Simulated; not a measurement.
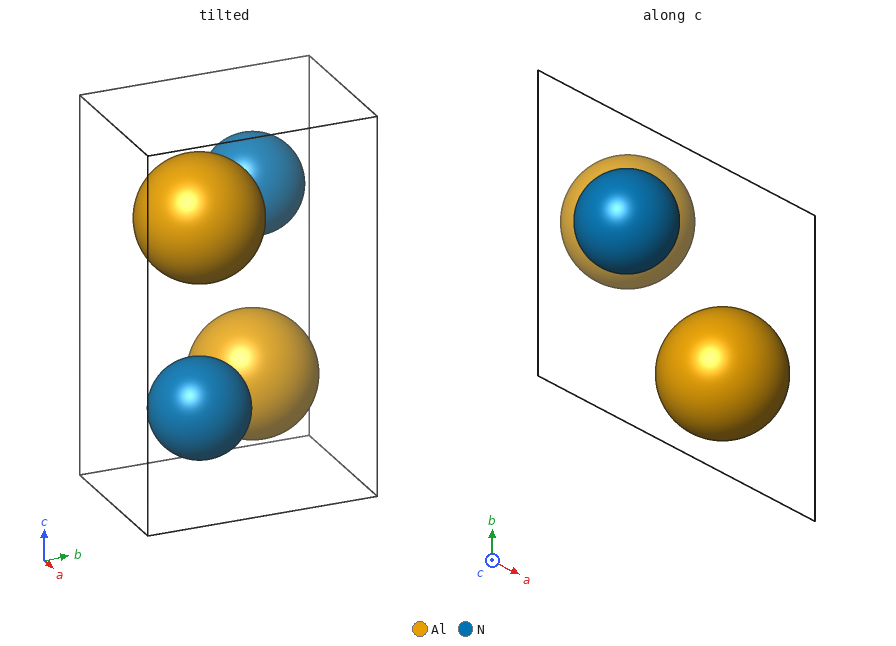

Shown here is a spheres-only view of the crystal, taken slightly off an axis and along the c axis. The parallelepiped is the unit cell.

AlN, a = 3.29 Å, b = 3.22 Å, c = 4.14 Å, α = 90.00°, β = 90.00°, γ = 117.72°.

The numbers come from DFT, HSE06, plane waves, PAW, using 420 eV cutoff, k-mesh 6×6×4, no spin polarisation.

### What does the calculation say: metal or gapped?

An insulator at this level, with a gap of 4.73 eV, direct.

### What pressure does the calculation give for this cell?

The computed pressure is -0.9 GPa (stretched: it would shrink). The stress isn't hydrostatic: its largest component is 4.8 GPa in size.

The structure comes from a structure type filled with these elements by a generator (whether the compound takes this form wasn't checked). The cell was then strained or its atoms displaced on purpose. It went into a calculation with the program.

Cost: the HSE06 single point behind this (4 atoms in its input) took 42 s on 4 threads of Arm Neoverse N1. The command was `dft run input.yaml --threads 4 --pin off --max-ram 3686MiB --backend cpu --events-out ev --progress --plain --runs-dir out`. The host was shared with other jobs. The program was a development build.
